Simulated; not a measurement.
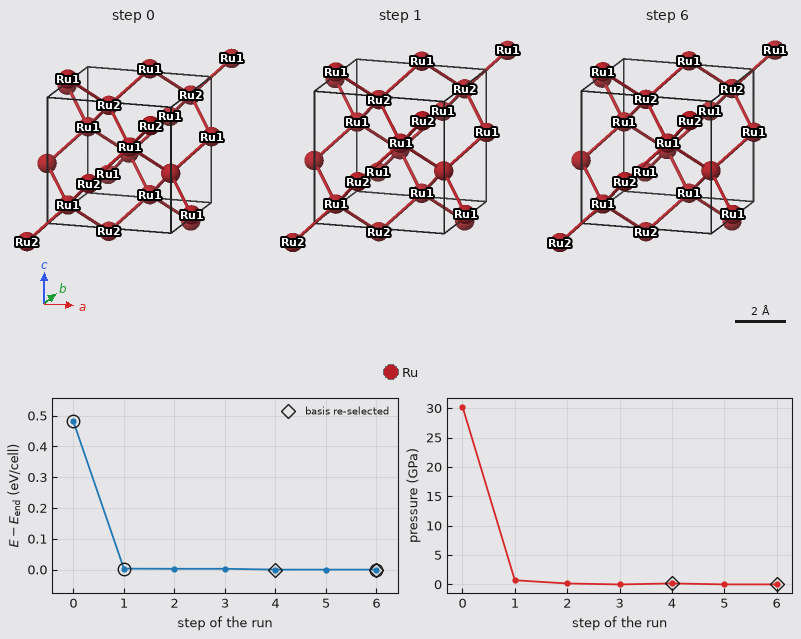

Frames of a relaxation of solid Ru (a generated structure, set up in Fd-3m), marked on the history of the run. Style: ball-and-stick. Shown: the conventional cell (4 times the calculation's cell), slightly off an axis. Lengths and directions refer to the drawn axes.

Phase: diamond.

Computed with DFT, BLYP, plane waves (420 eV) with PAW, scalar-relativistic.

Input file:
```yaml
crystal:
  lattice:
    - [0.0, 2.635171402, 2.635171402]
    - [2.635171402, 0.0, 2.635171402]
    - [2.635171402, 2.635171402, 0.0]
  atoms:
    - { symbol: Ru, position: [0.125, 0.125, 0.125] }
    - { symbol: Ru, position: [0.875, 0.875, 0.875] }
hamiltonian:
  xc: blyp
  pseudopotentials:
    kind: paw
    paw:
      Ru: "pseudopotentials/Ru.paw"
basis:
  ecutwfc: 420
  fft_grid_basis: typed
kpoints:
  mp_grid: { grid: [10, 10, 10], shift: [0, 0, 0] }
magnetization:
  spin_polarized: false
scf:
  occupations: { method: fermi_dirac, width: 0.1 }
relax:
  max_steps: 60
  f_tol: 0.01
  cell: {}
output:
  write_density: true
  write_potential: true
  elf: true
  volumetric_format: npy
```

Launched with:
```bash
dft run input.yaml --threads 2 --pin off --max-ram 5120MiB --backend cpu --events-out ev --progress --plain --runs-dir out
```

> Describe the path.

After 4 accepted moves (6 points after the start) the energy has fallen by 0.481 eV per cell of the calculation. All forces vanish by symmetry, so only the cell relaxes. The pressure goes from 30.27 to 0.00 GPa. At 2 points the geometry stayed and the basis and grid were re-selected for the new cell (energy shift of 2.7 meV per cell of the calculation at most each time). No atom moves by more than 0.005 Å relative to the cell. The drawn cell changes as follows: a = b = c 5.270 → 5.538 Å (+5.1 %); the volume changes by +16.0 %. Some distances before and after: Ru1–Ru2 2.282 → 2.398 Å. The space group stays Fd-3m (No. 227). Energy changes below include the shifts from bases selected anew. From step 0 to 1: volume +15.3 %, energy −0.478 eV per cell of the calculation. From step 1 to 6: volume +0.6 %, energy −3.1 meV per cell of the calculation.

| step | E − E(0), meV/atom | pressure, GPa | volume, Å³/atom | note |
| --- | --- | --- | --- | --- |
| 0 | 0.00 | 30.27 | 18.299 |  |
| 1 | -239.08 | 0.71 | 21.108 |  |
| 2 | -239.28 | 0.16 | 21.186 |  |
| 3 | -239.29 | 0.00 | 21.209 |  |
| 4 | -240.63 | 0.17 | 21.209 | same geometry, new basis |
| 5 | -240.64 | 0.01 | 21.233 |  |
| 6 | -240.65 | 0.00 | 21.233 | same geometry, new basis |

The BLYP relaxation behind this (2 atoms in its input) took 3.5 s of wall time on 2 threads of Intel Xeon 6975P-C (Granite Rapids). The host was shared, and the program was a development build.
